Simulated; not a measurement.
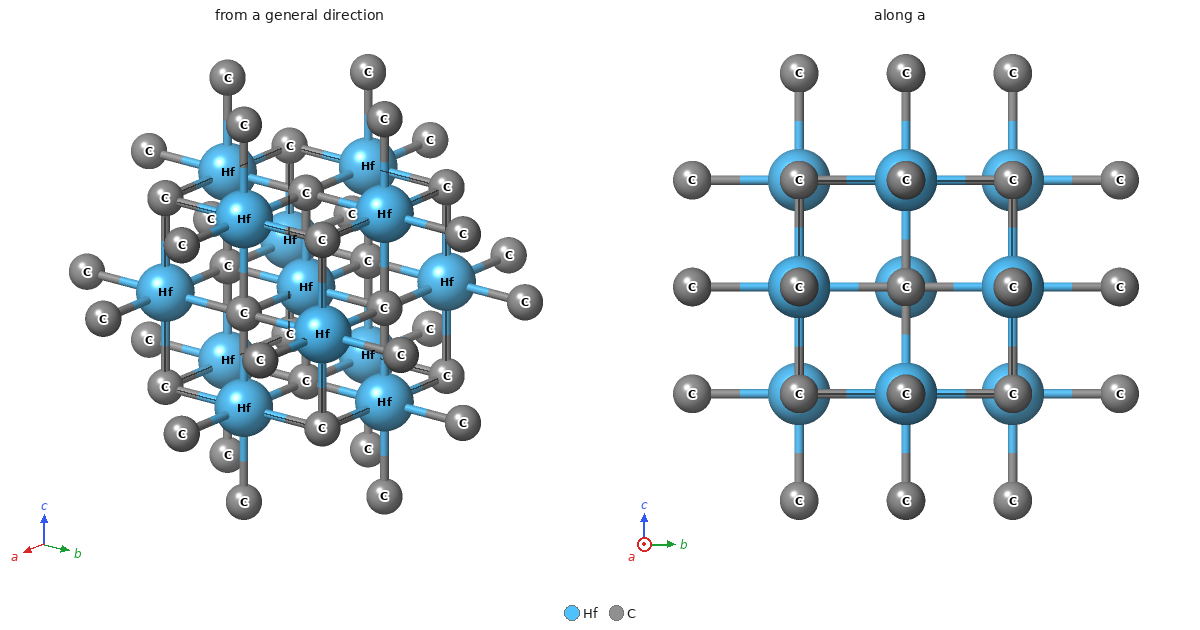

Structure drawing (ball-and-stick), viewed from a general direction and along the a axis. The edges of the conventional unit cell are marked. Some neighbours outside the box are added.

Cell dimensions are a = 4.61 Å, b = 4.61 Å, c = 4.61 Å, α = 90.00°, β = 90.00°, γ = 90.00°.

The composition is HfC.

What lattice type does the structure have?

Answer. Face-centred cubic.

Name the structure type.

Answer. Rock salt (NaCl type).

Describe the environment of the Hf atoms.

Answer. Each Hf has six C in an octahedral arrangement at about 2.3 Å. Some metal-metal contacts may not be counted.

Is the bonded network molecular, chain-like, layered or three-dimensional?

Answer. The bonds build a three-dimensional framework.

The structure was taken from a structure type known for this compound. Earlier steps of the study may have refined or changed the cell and positions. It went into a calculation with the program.

The PBEsol phonon run behind this took 47 s of wall time on 8 threads of Intel Xeon Platinum 8259CL (Skylake/Cascade Lake), with a peak memory of 2 GiB. The host was shared with other jobs. The program was a development build.
